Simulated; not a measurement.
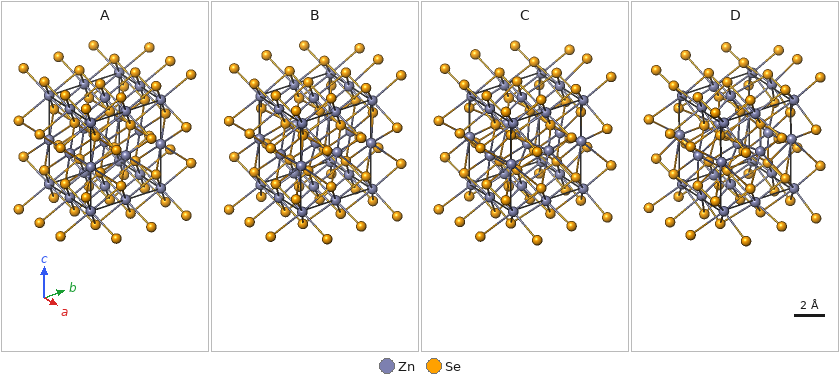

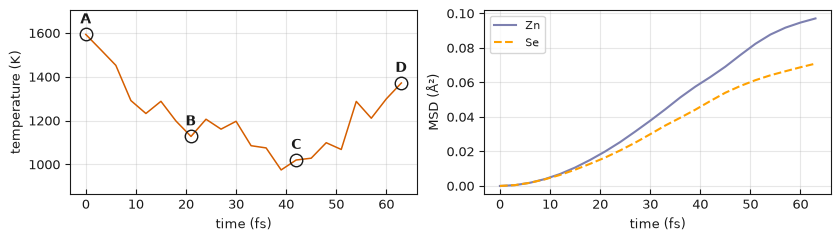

A Born-Oppenheimer molecular dynamics run of a 16-atom cell of ZnSe (built on the NiAs type), of which 63 fs are on record. Frames (A at 0 fs, B at 21 fs, C at 42 fs, D at 63 fs) and the history of the run. Style: ball-and-stick. Shown: the simulation cell, slightly off an axis. Bonds to atoms that aren't drawn are left out.

These are results of an electronic-structure code, DFT, PBEsol, plane waves, PAW, not measurements. Set-up: plane-wave cutoff 420 eV; k-point mesh 3 × 3 × 2; Fermi-Dirac smearing 0.146 eV; Langevin thermostat (NVT); set temperature 1700 K; time step 3 fs.

### What happens in this trajectory?

In the second half of the run the atoms are, in the root-mean-square, this far from where they began (common drift taken out): Zn 0.27 Å, Se 0.24 Å. The run lasts only 63 fs, too short to tell vibration from diffusion. Over the second half the temperature averages 1138 K (spread ±126 K). That is still far from the set 1700 K: the thermostat hasn't settled it within this run. The potential energy in the second half lies on average 111 meV per atom above the first frame. The run was cut off by its time limit after 21 steps.

The PBEsol dynamics run behind this (16 atoms in its input) was stopped at its time limit after 7.6 min of wall time on 4 threads of Arm Neoverse N1, with a peak memory of 1.5 GiB. Launch command: `dft run input.yaml --threads 4 --pin off --max-ram 3686MiB --backend cpu --events-out ev --progress --plain --runs-dir out`. The host was shared, so the time is rough. The program was a development build.
